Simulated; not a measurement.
System: antifluorite-type Li₂S, space group Fm-3m, 3 atoms in the primitive cell, relaxed with r2SCAN; cubic a = 5.691 Å. Starting point: PBE, norm-conserving set, no spin polarisation, no spin-orbit coupling, 4×4×4 k mesh, 1034 eV cutoff, fixed occupations. Many-body step: G0W0 with empty bands 173, screening cutoff 140 eV and frequency treatment contour deformation.

In PBE the smallest gap over these k points is 3.39 eV, with direct gaps of 4.28 eV at Γ, 4.81 eV at X and 6.62 eV at L.

**What does G0W0 give?**

Over the k points that were corrected, the smallest gap goes from 3.39 eV in PBE (Γ to X) to 4.97 eV in G0W0 (Γ to X), a change of +1.58 eV (+47 %). Counted from the valence top, the lowest empty level moves by +1.65 eV at Γ, +1.58 eV at X and +1.85 eV at L; over the 6 points that were corrected the shifts run from +1.58 to +1.85 eV: a spread of 0.27 eV on a mean of 1.69 eV, so one scissor shift describes this level only roughly. The top filled level also moves against the valence top, by −0.12 eV at X. Down to 1.8 eV under the top, the filled levels drop by about 0.08 eV more for each eV of depth, so the valence band is stretched by about 8 %.

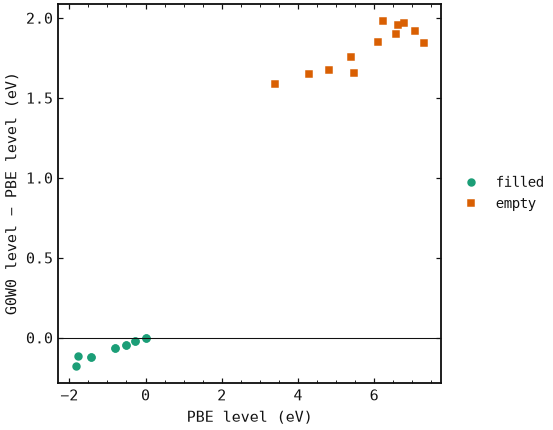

Change of each level from PBE to G0W0 against its PBE energy, both sets counted from their own valence top.

```csv
k point,PBE direct gap (eV),G0W0 direct gap (eV)
Γ,4.28,5.93
X,4.81,6.52
L,6.62,8.51
```

The k mesh is coarse (spacing up to 0.48 Å⁻¹), so the values aren't converged. The cell was built by a generator and needn't be a form met in nature. Bands, cutoffs and mesh are finite, so these values aren't at the basis limit.

The run behind this (3 atoms in its input) took 12 s (wall time) on 2 threads of Intel Xeon 6975P-C (Granite Rapids), with a peak memory of 0.55 GiB. Command: `dft run input.yaml --threads 2 --pin off --max-ram 3686MiB --backend cpu --events-out ev --progress --plain --runs-dir out`. The host was shared, so the time is rough. The program was a development build.
